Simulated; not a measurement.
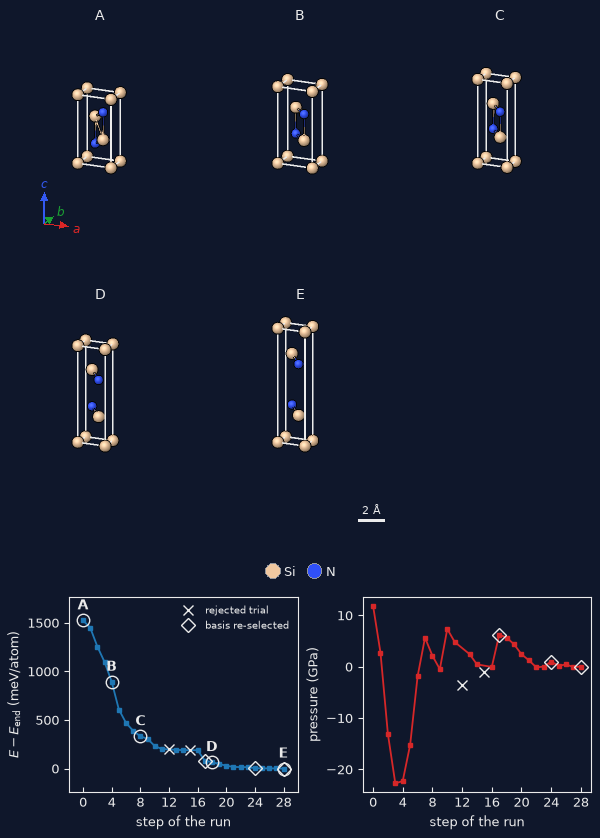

Frames of a relaxation of a crystal of Si3N2 (built on the A-type sesquioxide_164 type) (coarse preliminary run), marked on the history of the run. The picture is a ball-and-stick view of the cell of the calculation, seen slightly off an axis.

Case: anti-A-type sesquioxide type (P-3m1, No. 164).

The calculation used DFT PBE, scalar-relativistic, plane waves, PAW. Settings: plane-wave cutoff 420 eV; k-point mesh 6 × 6 × 4; occupations gaussian; smearing width 0.1 eV; no spin polarisation; cell and atoms relaxed; force threshold 0.04 eV/Å; at most 70 steps.

Q: Describe the path.

A: The energy falls by 1525 meV per atom in 23 accepted moves (28 points after the start). Largest force component: 0.99 eV/Å at the start, 0.013 eV/Å at the end. The pressure goes from 11.91 to 0.04 GPa. The line search rejected the trial steps at points 12, 15 of the run, counted from 0. At 3 points the geometry stayed and the basis and grid were re-selected for the new cell (energy shift of 108 meV per atom at most each time). The largest moves relative to the cell, 1.02 Å, are those of Si atoms. Largest moves by element: Si 1.02 Å, N 0.58 Å. The drawn cell changes as follows: a = b 3.494 → 2.863 Å (−18.1 %), c 5.436 → 9.043 Å (+66.4 %); the volume changes by +11.7 %. Some distances before and after: Si–Si 2.560 → 4.947 Å, N–Si 2.174 → 4.062 Å, N–Si 2.417 → 3.244 Å, Si–Si 3.494 → 2.863 Å. Near contacts open: N–Si (2.17 → 4.06 Å), Si–Si (2.56 → 4.95 Å). Bond angles that change, for instance: Si–N–Si 112.3° → 109.0°, N–Si–N 112.3° → 109.0°. The space group stays P-3m1 (No. 164). Energy changes below include the shifts from bases selected anew. From step 0 to 4: N atoms move most (0.62 Å), volume +21.2 %, energy −632 meV per atom. From step 4 to 8: N atoms move most (0.20 Å), volume −21.2 %, energy −561 meV per atom. From step 8 to 18: Si atoms move most (0.35 Å), energy −266 meV per atom. From step 18 to 28: N atoms move most (0.35 Å), volume +16.9 %, energy −66.3 meV per atom.

| step | E − E(0), meV/atom | largest force component, eV/Å | pressure, GPa | volume, Å³/atom | note |
| --- | --- | --- | --- | --- | --- |
| 0 | 0.00 | 0.9907 | 11.91 | 11.494 |  |
| 1 | -74.49 | 1.3404 | 2.78 | 12.323 |  |
| 2 | -269.45 | 2.7969 | -13.06 | 13.812 |  |
| 3 | -427.41 | 2.9557 | -22.72 | 14.517 |  |
| 4 | -631.73 | 2.4331 | -22.24 | 13.928 |  |
| 5 | -916.89 | 0.6861 | -15.19 | 12.674 |  |
| 6 | -1054.60 | 0.9571 | -1.88 | 11.517 |  |
| 7 | -1136.10 | 1.6440 | 5.67 | 10.967 |  |
| 8 | -1192.57 | 0.7590 | 2.15 | 10.981 |  |
| 9 | -1217.77 | 0.7720 | -0.47 | 10.943 |  |
| 10 | -1292.30 | 0.6989 | 7.37 | 10.397 |  |
| 11 | -1322.74 | 0.5657 | 4.84 | 10.559 |  |
| 12 | -1320.06 | 0.6551 | -3.48 | 11.135 | rejected |
| 13 | -1331.56 | 0.1449 | 2.47 | 10.716 |  |
| 14 | -1335.21 | 0.0786 | 0.47 | 10.855 |  |
| 15 | -1335.03 | 0.1225 | -0.97 | 10.919 | rejected |
| 16 | -1335.35 | 0.0060 | -0.03 | 10.883 |  |
| 17 | -1443.84 | 0.1562 | 6.25 | 10.883 | same geometry, new basis |
| 18 | -1458.84 | 0.1258 | 5.70 | 10.981 |  |
| 19 | -1477.21 | 0.0811 | 4.37 | 11.165 |  |
| 20 | -1495.68 | 0.1746 | 2.46 | 11.441 |  |
| 21 | -1506.99 | 0.1686 | 1.26 | 11.843 |  |
| 22 | -1510.01 | 0.0413 | -0.11 | 12.131 |  |
| 23 | -1510.00 | 0.0065 | 0.04 | 12.161 |  |
| 24 | -1520.46 | 0.0049 | 1.02 | 12.161 | same geometry, new basis |
| 25 | -1522.71 | 0.0130 | 0.21 | 12.492 |  |
| 26 | -1523.01 | 0.0414 | 0.46 | 12.607 |  |
| 27 | -1522.84 | 0.0101 | -0.06 | 12.837 |  |
| 28 | -1525.18 | 0.0132 | 0.04 | 12.837 | same geometry, new basis |

Time and hardware: the PBE cell relaxation behind this (5 atoms in its input) took 46 s on one thread of Intel Xeon Platinum 8375C (Ice Lake), with a peak memory of 0.38 GiB. Command: `dft run input.yaml --threads 1 --pin off --max-ram 2560MiB --backend cpu --events-out ev --progress --plain --runs-dir out`. The host was shared with other jobs. The program was a development build.
